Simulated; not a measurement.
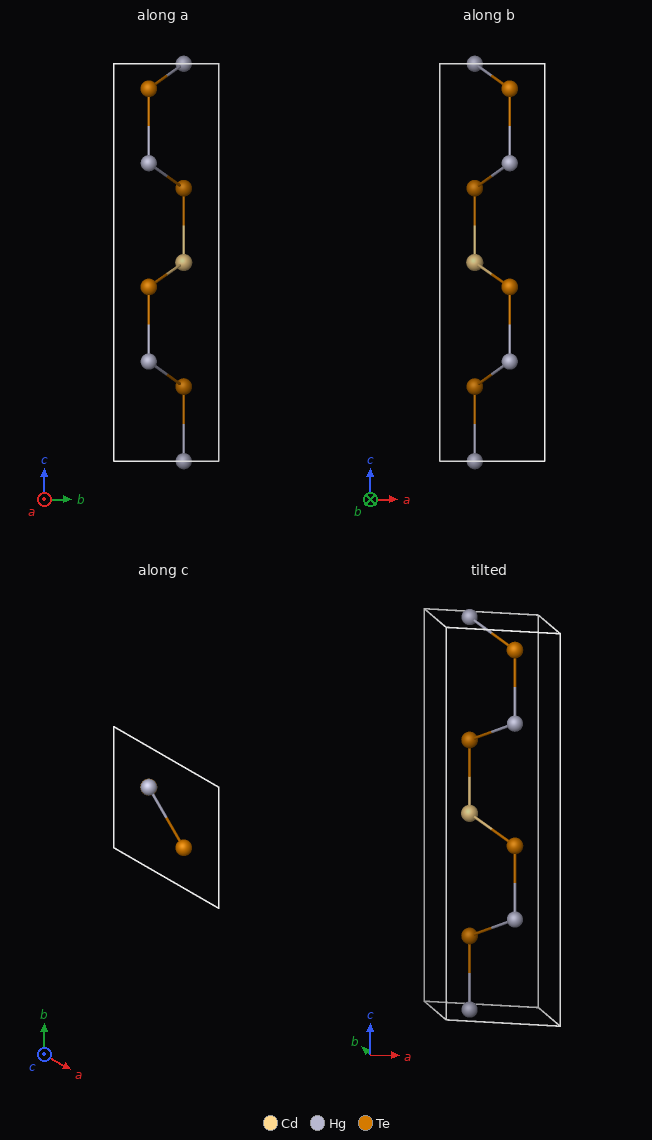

We look at a ball-and-stick model of the crystal along the a axis, along the b axis, along the c axis and slightly off an axis. One conventional unit cell is framed, with atoms on its boundary repeated.

Lattice parameters: a = 4.6927 Å, b = 4.6927 Å, c = 15.3959 Å, α = 90.000°, β = 90.000°, γ = 120.000°.

**Reconstruct the structure as a CIF with its space group and independent sites, with free fractional coordinates to two decimals.**

```cif
data_structure
_symmetry_space_group_name_H-M 'P 3 m 1'
_symmetry_Int_Tables_number 156
_cell_length_a 4.6927
_cell_length_b 4.6927
_cell_length_c 15.3959
_cell_angle_alpha 90.000
_cell_angle_beta 90.000
_cell_angle_gamma 120.000
_cell_volume 293.62
loop_
_atom_site_label
_atom_site_type_symbol
_atom_site_symmetry_multiplicity
_atom_site_Wyckoff_symbol
_atom_site_fract_x
_atom_site_fract_y
_atom_site_fract_z
_atom_site_occupancy
Cd1 Cd 1 b 0.3333 0.6667 0.50 1
Hg1 Hg 1 b 0.3333 0.6667 0.00 1
Hg2 Hg 1 c 0.6667 0.3333 0.25 1
Hg3 Hg 1 c 0.6667 0.3333 0.75 1
Te1 Te 1 b 0.3333 0.6667 0.19 1
Te2 Te 1 b 0.3333 0.6667 0.69 1
Te3 Te 1 c 0.6667 0.3333 0.44 1
Te4 Te 1 c 0.6667 0.3333 0.94 1
```

It goes back to a structure type filled with these elements by a generator (whether the compound takes this form wasn't checked). Cell shown after relaxation with the program, DFT PBE, scalar-relativistic, plane waves, PAW.

Run time: the PBE cell relaxation behind this (8 atoms in its input) needed 19 min on one thread of Intel Xeon at 2.5 GHz (Skylake/Cascade Lake), with a peak memory of 1.4 GiB. The command was `dft run input.yaml --threads 1 --pin off --max-ram 2560MiB --backend cpu --events-out ev --progress --plain --runs-dir out`. The host was shared with other jobs. The program was a development build.
